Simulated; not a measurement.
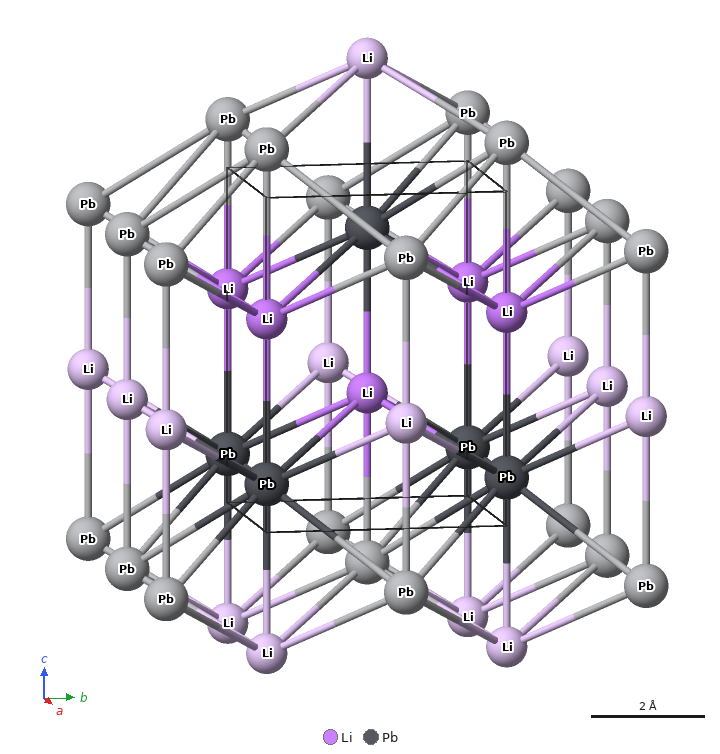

The crystal in a ball-and-stick representation, seen slightly off an axis. The lines enclose the conventional unit cell; boundary atoms appear with their images. The bonded neighbours beyond the faces are included, in fainter colours. Cell: a = 3.73 Å, b = 4.32 Å, c = 5.99 Å, α = 90.00°, β = 90.00°, γ = 90.00°.

The model was built from a structure type filled with these elements by a generator (whether the compound takes this form wasn't checked). Earlier steps of the study may have refined or changed the cell and positions. It was run through an electronic-structure code as a DFT input.

### Describe the crystal.

The solid is LiPb. Space group Pmmn (No. 59), lattice primitive orthorhombic. The cell holds 4 atoms (2 Li, 2 Pb), Z = 2. The sticks give these coordination numbers: Li 6 and Pb 10.

Run with an electronic-structure code, DFT PBE, scalar-relativistic, plane waves, PAW and these settings: a kinetic-energy cutoff of 420 eV, the zone sampled with 12×12×8 points, Gaussian smearing of 0.1 eV, no spin polarisation.

### Is it conducting or gapped at this level?

A metal: bands cross the Fermi level.

### State the Bader charges by element.

Li +0.84 e; Pb -0.84 e.

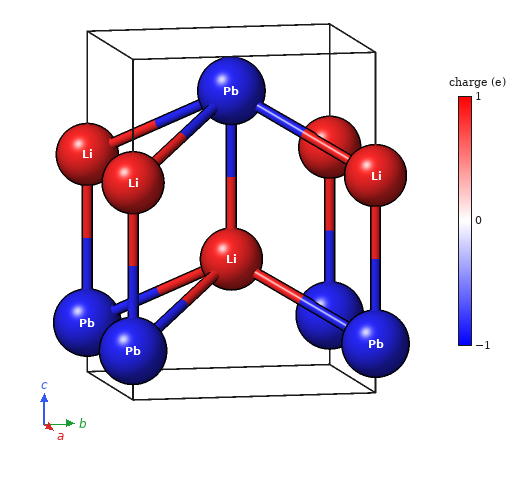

The atoms coloured by those charges. The run's cell of 4 atoms is drawn.

### Do the forces and the stress vanish for this geometry?

Yes. All forces vanish to within 0.01 eV/Å. The pressure is 0.0 GPa, close to zero.

Timing: the PBE single point behind this (4 atoms in its input) took 92 s on one thread of Arm Neoverse V2, with a peak memory of 0.87 GiB. The command was `dft run input.yaml --threads 1 --pin off --max-ram 2048MiB --backend cpu --events-out ev --progress --plain --runs-dir out`. The host was shared, so the time is rough. The program was a development build.
